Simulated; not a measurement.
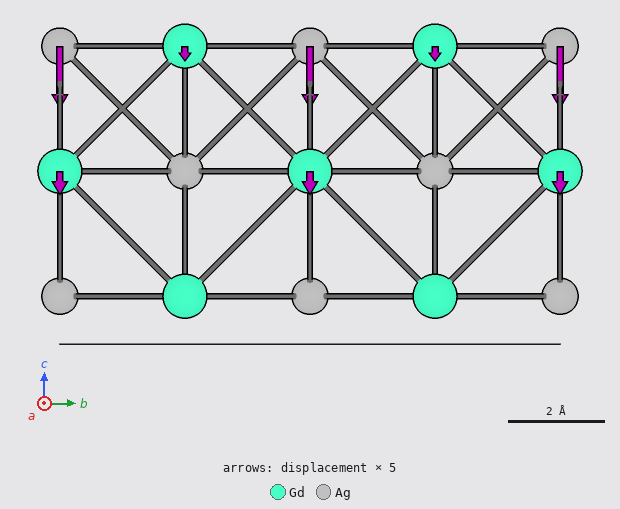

This is a constrained relaxation of a slab of composition GdAg (cut from the Pm-3m phase). The starting structure is drawn; purple arrows show the displacements, 5 times their true length.

Style: ball-and-stick. Shown: the 1 × 2 repeat of the cell, outlined in the plane, without the vacuum, along the a axis.

The slab is the (1 1 0) face of GdAg. 2 atoms are held fixed.

Theory: DFT PBE, scalar-relativistic, plane waves, PAW.

Input file:
```yaml
crystal:
  lattice:
    - [3.6859178987, 0.0, 0.0]
    - [0.0, 5.2126750822, 0.0]
    - [0.0, 0.0, 22.2126750822]
  atoms:
    - { symbol: Gd, position: [0.0, 0.5, 0.3826644008], spin: 7.68 }
    - { symbol: Ag, position: [0.5, 0.0, 0.3826644008] }
    - { symbol: Gd, position: [0.0, 0.0, 0.5], spin: 7.68 }
    - { symbol: Ag, position: [0.5, 0.5, 0.5] }
    - { symbol: Gd, position: [0.0, 0.5, 0.6173355992], spin: 7.68 }
    - { symbol: Ag, position: [0.5, 0.0, 0.6173355992] }
basis:
  ecutwfc: 420
kpoints:
  mp_grid: { grid: [8, 6, 1] }
hamiltonian:
  xc: pbe
scf:
  occupations: { method: gaussian, width: 0.1 }
  lower_state_search: "off"
output:
  forces: true
  eigenvalues: true
  populations: true
  write_density: true
  write_potential: true
  elf: true
  volumetric_format: npy
magnetization:
  spin_polarized: true
relax:
  adjacent_minimum: "off"
  f_tol: 0.03
  max_steps: 70
  constraints: [{ sites: [0, 1] }]
efield:
  axis: 3
  dipole_correction: true
  ramp_width: 0.04
```

Command:
```bash
dft run input.yaml --threads 4 --pin off --max-ram 10240MiB --backend cpu --events-out ev --progress --plain --runs-dir out
```

Describe the change and its energy.

Answer. Over 3 geometry steps the energy falls by 43.1 meV per cell of the calculation. Largest force component left free by the constraints: 0.3 eV/Å at the start, 0.014 eV/Å at the end. Ag6 moves most: 0.26 Å along the normal (−c). By element the largest moves are Ag 0.26 Å, Gd 0.10 Å. The cell stays as it was. Among the contacts that change: Ag4–Ag6 3.686 → 3.513 Å, Gd3–Ag6 3.192 → 3.063 Å, Ag2–Gd3 3.192 → 3.109 Å, Gd1–Gd3 3.686 → 3.614 Å. Among the angles between lasting bonds that change: Gd5–Ag6–Gd5 180.0° → 173.0°, Gd3–Ag6–Gd5 109.5° → 113.3°, Gd3–Ag6–Gd3 70.5° → 74.0°.

The PBE relaxation behind this (6 atoms in its input) needed 4.4 min (wall time) on 4 threads of Arm Neoverse V1, with a peak memory of 1.6 GiB. The host was shared, so the time is rough. The program was a development build.
